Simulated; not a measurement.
Cu2Ni3

Input file:

```
crystal:
  lattice:
    - [2.5055846692, 0.0, 0.0]
    - [-1.2527923346, 2.1698999748, 0.0]
    - [0.0, 0.0, 20.7364867585]
  atoms:
    - { symbol: Cu, position: [0.3333333333, 0.6666666667, 0.0517707612] }
    - { symbol: Cu, position: [0.3333333333, 0.6666666667, 0.6495678478] }
    - { symbol: Cu, position: [0.6666666667, 0.3333333333, 0.9482292388] }
    - { symbol: Cu, position: [0.6666666667, 0.3333333333, 0.3504321522] }
    - { symbol: Ni, position: [0.3333333333, 0.6666666667, 0.8477094187], spin: 0.47 }
    - { symbol: Ni, position: [0.3333333333, 0.6666666667, 0.2493818076], spin: 0.47 }
    - { symbol: Ni, position: [0.3333333333, 0.6666666667, 0.4515529613], spin: 0.47 }
    - { symbol: Ni, position: [0.6666666667, 0.3333333333, 0.1522905813], spin: 0.47 }
    - { symbol: Ni, position: [0.6666666667, 0.3333333333, 0.5484470387], spin: 0.47 }
    - { symbol: Ni, position: [0.6666666667, 0.3333333333, 0.7506181924], spin: 0.47 }
basis:
  ecutwfc: 420
kpoints:
  mp_grid: { grid: [18, 18, 2] }
hamiltonian:
  xc: pbe
scf:
  occupations: { method: gaussian, width: 0.1 }
output:
  forces: true
  stress: true
  eigenvalues: true
  populations: true
  write_density: true
  write_potential: true
  elf: true
  volumetric_format: npy
magnetization:
  spin_polarized: true
relax:
  adjacent_minimum: "off"
  f_tol: 0.01
  max_steps: 80
  cell: { stress_tol: 0.05 }
```

Command:

```sh
dft run input.yaml --threads 4 --pin off --max-ram 8192MiB --backend cpu --events-out ev --progress --plain --runs-dir out
```

Below, planes, directions and counts refer to the conventional cell (a = 2.51 Å, b = 2.51 Å, c = 20.76 Å, α = 90.00°, β = 90.00°, γ = 120.00°).

The fields are those of the run's last geometry, not of the input's.

Space group P-3m1; a structure generated by program, which may or may not match a known phase; spin-polarised.

The calculation used DFT PBE, scalar-relativistic, plane waves, PAW.

Core electrons are frozen (PAW), and the valence fields are smoothed inside the atomic spheres.

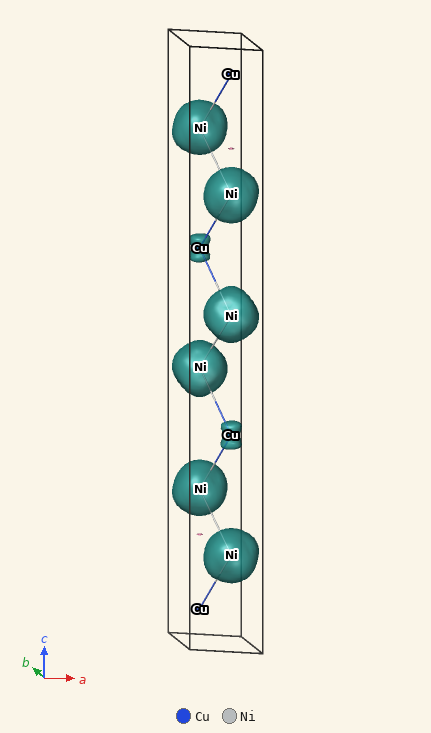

Figure 1. Isosurfaces of the spin density at +0.01 (teal) and −0.01 e/Å³ (pink), seen slightly off an axis. Sticks mark near contacts.

### Describe the spin distribution.

The largest spin moments sit on Ni: +0.5 μB (×6) in one cell of 10 atoms: parallel main moments (a ferromagnetic arrangement) in this solution. The cell of the calculation (10 atoms) carries 2.7 μB of net spin moment.

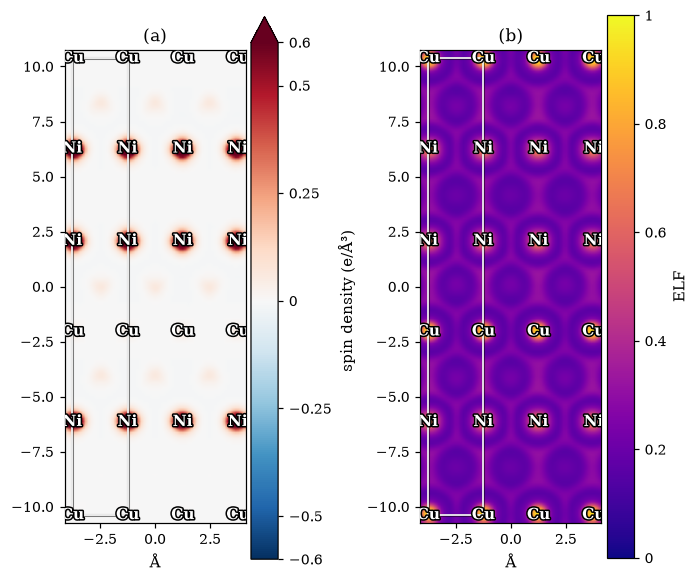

Figure 2. (a) spin density (up minus down); (b) electron localisation function on the (100) plane of the conventional cell.

### What does the map show?

- Atoms in the plane: Cu and Ni.
- Atoms just off the plane (Cu, 0.7 Å away and Ni, 0.7 Å away) can leave unmarked features too.
- Ni–Ni (2.51 Å): the ELF is about 0.25 at the midpoint: no localised pair shows between them.
- Cu–Cu (2.51 Å): the ELF is about 0.20 at the midpoint; no shared electron pair shows on this line.
- The features right at Cu and Ni lie inside the PAW spheres, where the map follows smoothed inner orbitals and isn't to be read closely.

### Does the calculation give a band gap?

It is metallic or semimetallic at this level of theory: no gap opens.

The PBE cell relaxation behind this (10 atoms in its input) took 3.1 min on 4 threads of Intel Xeon Platinum 8488C (Sapphire Rapids), with a peak memory of 1.7 GiB. The host was shared, so the time is rough. The program was a development build.
